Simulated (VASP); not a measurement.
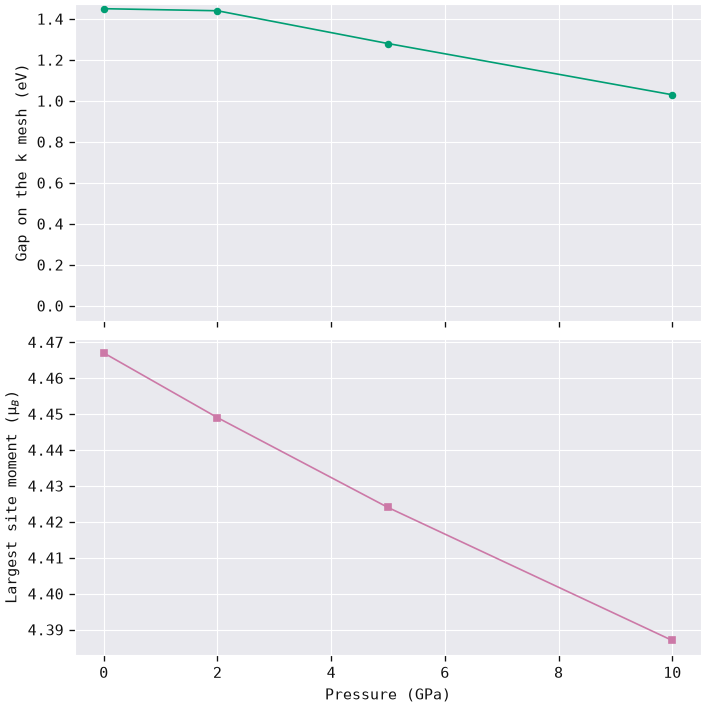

Smallest gap on the k mesh (over both spins) and largest site moment.

System: fluorite-type MnBr₂, space group Fm-3m, 3 atoms in the primitive cell; at the first pressure, cubic a = 6.789 Å. Cell and atoms are relaxed at each pressure. Method: PBE, VASP PAW PBE potentials, release 64 (Mn_pv, Br), collinear spin, ferromagnetic start, no spin-orbit coupling, 5×5×5 k mesh, 600 eV cutoff (VASP 6.6.1). The state is ferromagnetic throughout.

### How does the gap and how does the moment change along the series?

The gap falls from 1.45 eV at 0 GPa to 1.03 eV at 10 GPa. The largest site moment falls from 4.47 to 4.39 μB.

| pressure | gap (eV) | moment (μB) | volume (Å³/atom) |
| --- | --- | --- | --- |
| 0 GPa | 1.45 | 4.47 | 26.07 |
| 2 GPa | 1.44 | 4.45 | 24.98 |
| 5 GPa | 1.28 | 4.42 | 23.69 |
| 10 GPa | 1.03 | 4.39 | 22.13 |

An odd mesh through Γ misses points on the zone boundary, where band edges often lie. Spin-orbit coupling is left out, which matters for Br. The magnetic state is the one that this start led to; another may lie lower. LDA, GGA and most meta-GGA functionals understate gaps. The cell was built from a prototype, and whether it is the stable form of this composition wasn't checked.

Run times: 4 timed runs behind this (PBE cell relaxation; inputs of 3 atoms) needed 46 to 85 s of wall time each, on one MPI rank of Intel Xeon 6975P-C (Granite Rapids). Launch command: `mpirun -np 1 vasp_std > vasp.out`. The hosts were shared with other jobs, which can slow a run.
